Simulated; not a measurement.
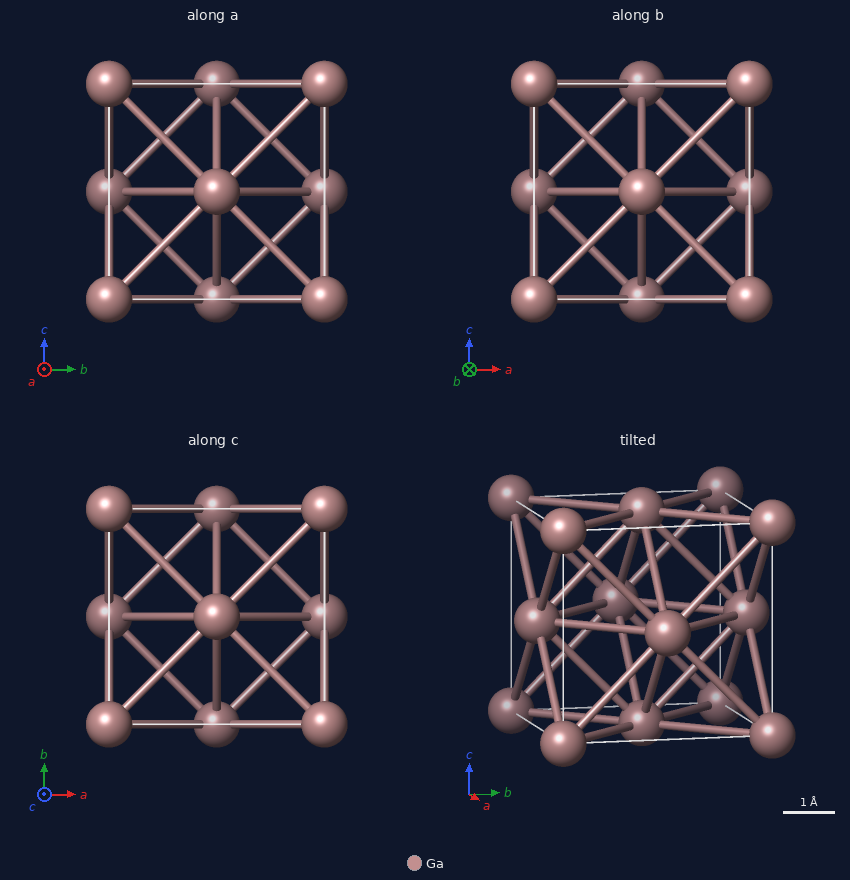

Crystal structure, ball-and-stick style, seen along the a axis, along the b axis, along the c axis and slightly off an axis. The conventional unit cell is drawn as a box.

Lattice parameters: a = 4.2341 Å, b = 4.2341 Å, c = 4.2341 Å, α = 90.000°, β = 90.000°, γ = 90.000°.

Q: Give the structure in the form of a CIF in P1 with every atom of the cell.

A:
```cif
data_structure
_symmetry_space_group_name_H-M 'P 1'
_symmetry_Int_Tables_number 1
_cell_length_a 4.2341
_cell_length_b 4.2341
_cell_length_c 4.2341
_cell_angle_alpha 90.000
_cell_angle_beta 90.000
_cell_angle_gamma 90.000
_cell_volume 75.91
loop_
_atom_site_label
_atom_site_type_symbol
_atom_site_fract_x
_atom_site_fract_y
_atom_site_fract_z
_atom_site_occupancy
Ga1 Ga 0.0000 0.0000 0.0000 1
Ga2 Ga 0.0000 0.5000 0.5000 1
Ga3 Ga 0.5000 0.0000 0.5000 1
Ga4 Ga 0.5000 0.5000 0.0000 1
```

The cell started as a structure type filled with this element by a generator (whether the element takes this form wasn't checked). Earlier steps of the study may have refined or changed the cell and positions. It was run through an electronic-structure code as a DFT input.
